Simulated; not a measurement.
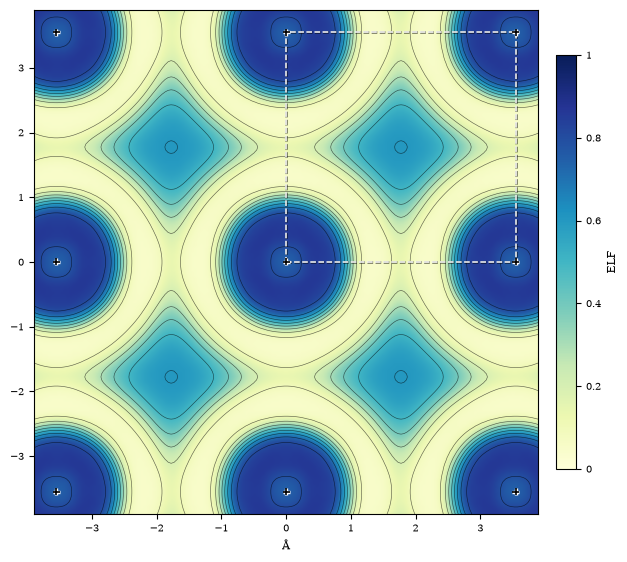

The ELF on a plane through atoms (crosses mark nuclei in the plane).

All numbers below come from DFT, PBE, PAW with the program's default frozen-core files, scalar-relativistic.

Candidates:
A. In2O, a = 6.41 Å, b = 6.41 Å, c = 6.41 Å, α = 90.00°, β = 90.00°, γ = 90.00°. Space group Fm-3m.
B. Ca, a = 3.55 Å, b = 3.55 Å, c = 3.55 Å, α = 90.00°, β = 90.00°, γ = 90.00°. Space group Pm-3m.

Which candidate gave the map?

Candidate B: Ca on the (100) plane of the conventional cell, which holds Ca. Ca–Ca (3.55 Å): the ELF is about 0.15 at the midpoint: no localised pair shows between them.

Cost: of two timed runs behind this, the shorter took 4.9 s of wall time and the longer 14 s, on one thread of Arm Neoverse N1 or Intel Xeon 6975P-C (Granite Rapids). The hosts were shared, and the program was a development build.
